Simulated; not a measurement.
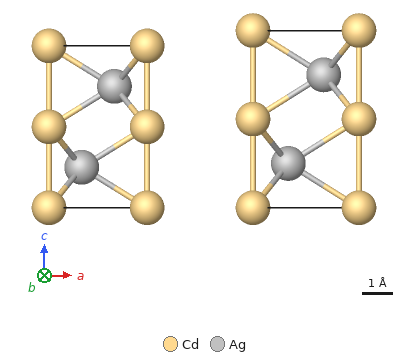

Two geometries of crystalline CdAg (built on the nickel arsenide_194 type) (coarse preliminary run), drawn at one scale. One is the start of a relaxation, the other its converged end. The picture is a ball-and-stick view of the cell of the calculation, seen along the b axis.

These are results of an electronic-structure code, DFT PBE, scalar-relativistic, plane waves, PAW, not measurements. Settings: plane-wave cutoff 420 eV; k-point mesh 6 × 6 × 4; occupations gaussian; smearing width 0.1 eV; no spin polarisation; cell and atoms relaxed; force threshold 0.04 eV/Å; at most 70 steps.

**Which one is relaxed?**

The right one is the relaxed one. Case: nickel arsenide type (P6_3/mmc, No. 194). The energy falls by 299 meV per atom in 3 accepted moves (4 points after the start). All forces vanish by symmetry, so only the cell relaxes. The pressure goes from 24.84 to −0.10 GPa. The SCF was repeated once at an unchanged geometry on a basis and grid sized afresh for the cell, which shifted the energy by 2.6 meV per atom at most. The atoms keep their places relative to the cell (all moves are under 0.005 Å). The volume changes by +27.7 %, with a = b 3.888 → 4.199 Å (+8.0 %), c 5.554 → 6.079 Å (+9.5 %). Near-neighbour distances that change, for instance: Cd–Cd 2.777 → 3.040 Å, Ag–Cd 2.639 → 2.861 Å. The space group stays P6_3/mmc (No. 194).

The PBE cell relaxation behind this (4 atoms in its input) needed 25 s on one thread of AMD EPYC 7R43 (Zen 3), with a peak memory of 0.43 GiB. Launch command: `dft run input.yaml --threads 1 --pin off --max-ram 2560MiB --backend cpu --events-out ev --progress --plain --runs-dir out`. The host was shared, so the time is rough. The program was a development build.
